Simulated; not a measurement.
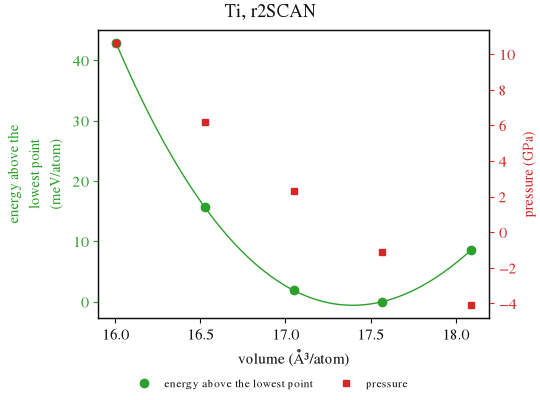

The picture above shows the energy above the lowest point and pressure against volume for Ti, space group Fm-3m (No. 225) (one of a set of cubic test structures, which need not be the stable phase).

Method: equation of state of a cubic crystal from periodic Kohn-Sham density functional theory without spin, third-order Birch-Murnaghan fit to the free energies; pressure corrected for the finite basis (development build). Level: r2SCAN.

- structure type: fcc
- atoms in cell: 1
- space group number: 225
- lattice centring: face-centred primitive
- k mesh: 14×14×14
- occupation method: Fermi–Dirac
- occupation width: 0.1 eV
- wave cutoff: 220 eV
- datasets: all-electron datasets
- density tolerance: 1e−09 eV
- bands: 11
- density cutoff ratio: 7
- nucleus: point
- search for lower states: default

Q: What equilibrium volume and bulk modulus follow from the curve?

A: A third-order Birch–Murnaghan fit gives V0 = 17.40 Å³/atom, B0 = 112 GPa and B′ = 3.2.

Q: How does the pressure vary with volume?

A: It falls from 10.6 GPa at volume 16.00 Å³/atom to −4.1 GPa at 18.09 Å³/atom, and changes sign near 17.40 Å³/atom.

Note: cubic model structure, not the ambient form; modest k-mesh, values are not fully converged in k.
